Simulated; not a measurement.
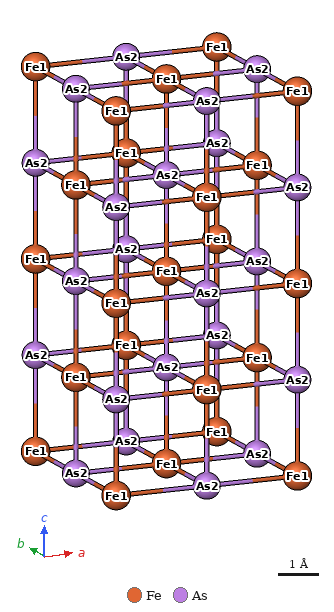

Reference structure: solid FeAs (a generated structure, set up in Fm-3m). Style: ball-and-stick. Shown: the conventional cell (4 times the calculation's cell), repeated 1 × 1 × 2 with one cell outlined, slightly off an axis. Lengths and directions refer to the drawn axes.

The calculation used an electronic-structure code, DFT, PBE, PAW with the program's default frozen-core files, scalar-relativistic. Settings: plane-wave cutoff 420 eV; k-point mesh 15 × 15 × 15; occupations fermi dirac; smearing width 0.05 eV; collinear spin.

The variant: All lengths are scaled by +1.0 % (volume +3.0 %), the atoms keeping their fractional coordinates. No relaxation follows.

### What is the effect?

Energy change: +3.6 meV per atom. The pressure goes from 0.0 to −2.4 GPa. All forces vanish by symmetry. The absolute magnetisation per cell goes from 2.55 to 2.68 μB (net moment 2.41 and 2.53 μB). Some distances before and after: As–Fe 2.491 → 2.516 Å. The space group stays Fm-3m (No. 225).

Of two timed runs behind this (inputs of 2 atoms), the shorter took 22 s of wall time and the longer 52 s, on one thread (processor not recorded). The program was a development build.
